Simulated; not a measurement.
```
Si O
1.0
     2.59674    0.00000    0.00000
    -1.29837    2.24884    0.00000
     0.00000    0.00000    9.72750
Si O
2 4
Direct
  0.66667 0.33333 0.24997
  0.33333 0.66667 0.75003
  0.33333 0.66667 0.35995
  0.66667 0.33333 0.86001
  0.33333 0.66667 0.13999
  0.66667 0.33333 0.64005
```

Space group P6₃/mmc (the run itself found P-3m1); a cell that goes back to a database of computed crystals (as listed there, or changed since), not necessarily the ambient phase; started from the MoS2-164 prototype, which need not be the ambient phase.

The calculation used DFT, r2SCAN+rVV10, plane waves, PAW.

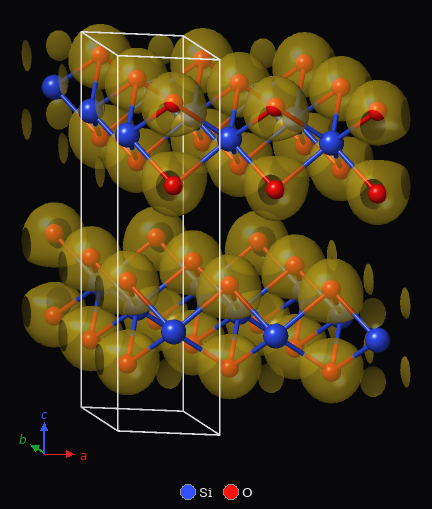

SiO2. Isosurface of the valence electron density at 0.8 e/Å³ (yellow), seen slightly off an axis. Sticks mark near contacts.

The density is the valence pseudo-density of a PAW calculation; it isn't the true density close to the nuclei.

Question: How is the density connected at this value?

Answer: At this value the density breaks into separate islands; it holds about 65 % of the electrons treated as valence. It bridges none of the near contacts. It is pinched off along the sampled Si–O (1.84 Å) contacts. On the grid the lowest density along these lines, outside the cores, is 0.61 e/Å³ (Si–O, 1.84 Å).

Timing: the r2SCAN+rVV10 single point behind this (6 atoms in its input) took 11 s on 2 threads of Intel Xeon Platinum 8259CL (Skylake/Cascade Lake), with a peak memory of 0.65 GiB. Command: `dft run input.yaml --threads 2 --pin off --max-ram 2211MiB --backend cpu --events-out ev --progress --plain --runs-dir out`. The host was shared, so the time is rough. The program was a development build.
